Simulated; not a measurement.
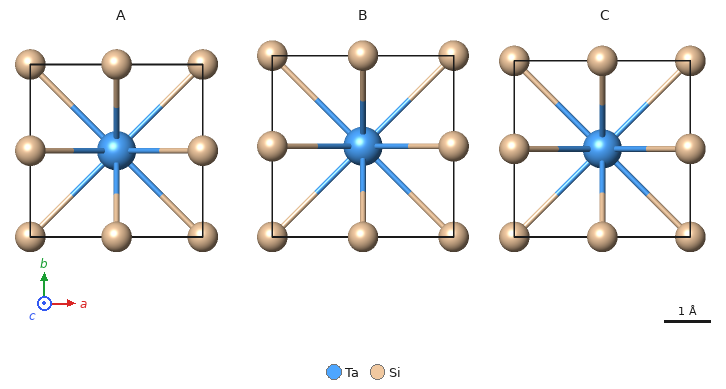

3 geometries from one relaxation of solid TaSi$_{3}$ (a generated structure, set up in Pm-3m) (coarse preliminary run), in shuffled order. The picture is a ball-and-stick view of the cell of the calculation, seen along the c axis.

The calculation used an electronic-structure code, DFT PBE, scalar-relativistic, plane waves, PAW. Set-up: plane-wave cutoff 420 eV; k-point mesh 4 × 4 × 4; occupations gaussian; smearing width 0.1 eV; no spin polarisation; cell and atoms relaxed; force threshold 0.04 eV/Å; at most 70 steps.

Put them in the order of the run, from the start to the converged end.

Answer. B, A, C. They are steps 0, 1, 4, at +0.202 eV per cell of the calculation, +99.3 meV per cell of the calculation relative to the last. After 3 accepted moves (4 points after the start) the energy has fallen by 0.202 eV per cell of the calculation. All forces vanish by symmetry, so only the cell relaxes. The pressure goes from −10.76 to −0.15 GPa. At 1 point the geometry stayed and the basis and grid were re-selected for the new cell (energy shift of 0.9 meV per cell of the calculation at most each time). No atom moves by more than 0.005 Å relative to the cell. The volume changes by −8.5 %, with a = b = c 4.009 → 3.892 Å (−2.9 %). Near-neighbour distances that change, for instance: Si–Ta 2.835 → 2.752 Å. The space group stays Pm-3m (No. 221). The run took 3.7 s on 1 thread of Intel(R) Xeon(R) 6975P-C (Granite Rapids), on a shared host, peak memory 0.35 GiB.

Limits of the set-up: the k-point mesh may be coarse for a cell with partly filled bands.
